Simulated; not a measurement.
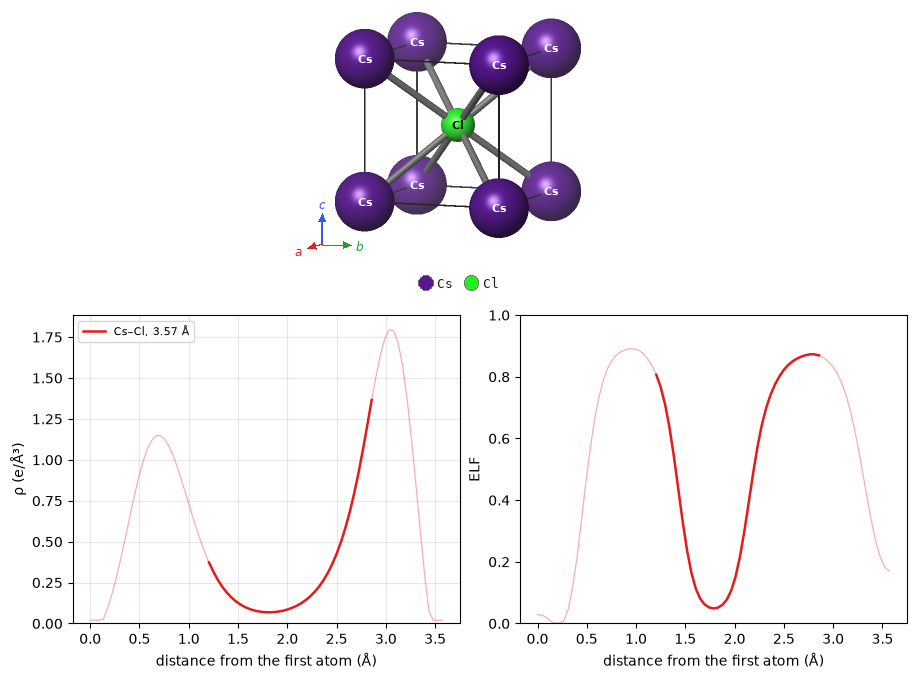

*CsCl. Valence charge density (pseudo) and ELF along straight lines between neighbouring atoms. Thin, pale parts lie inside the atomic spheres. The structure is drawn too.*

Space group Pm-3m; started from the CsCl prototype.

All numbers below come from DFT PBEsol, scalar-relativistic, plane waves, PAW.

Core electrons are frozen (PAW), and the valence fields are smoothed inside the atomic spheres.

The calculation's input:

```
crystal:
  lattice:
    - [4.1229998261, 0.0, 0.0]
    - [0.0, 4.1229998261, 0.0]
    - [0.0, 0.0, 4.1229998261]
  atoms:
    - { symbol: Cs, position: [0.0, 0.0, 0.0] }
    - { symbol: Cl, position: [0.5, 0.5, 0.5] }
basis:
  ecutwfc: 420
  ecutrho_ratio: 4
kpoints:
  mp_grid: { grid: [8, 8, 8] }
hamiltonian:
  xc: pbesol
scf:
  occupations: { method: gaussian, width: 0.05 }
output:
  forces: true
  stress: true
  eigenvalues: true
  eigenstates:
    nscf_kmesh: { grid: [14, 14, 14] }
    de_dk: true
    e_range: [-2.5, 7.558958519637]
  write_density: true
  write_potential: true
  elf: true
  volumetric_format: npy
```

Launched as:

```sh
dft run input.yaml --threads 4 --pin off --max-ram 9216MiB --backend cpu --events-out ev --progress --plain --runs-dir out
```

Below, planes, directions and counts refer to the conventional cell (a = 4.12 Å, b = 4.12 Å, c = 4.12 Å, α = 90.00°, β = 90.00°, γ = 90.00°).

**What can be read from the curves?**

Cs–Cl (3.57 Å): ρ at the midpoint is about 0.07 e/Å³; the ELF is about 0.05 at the midpoint: a closed-shell, largely ionic contact.

The PBEsol single point behind this (2 atoms in its input) took 2.2 s on 4 threads of Arm Neoverse V2, with a peak memory of 0.35 GiB. The host was shared, so the time is rough. The program was a development build.
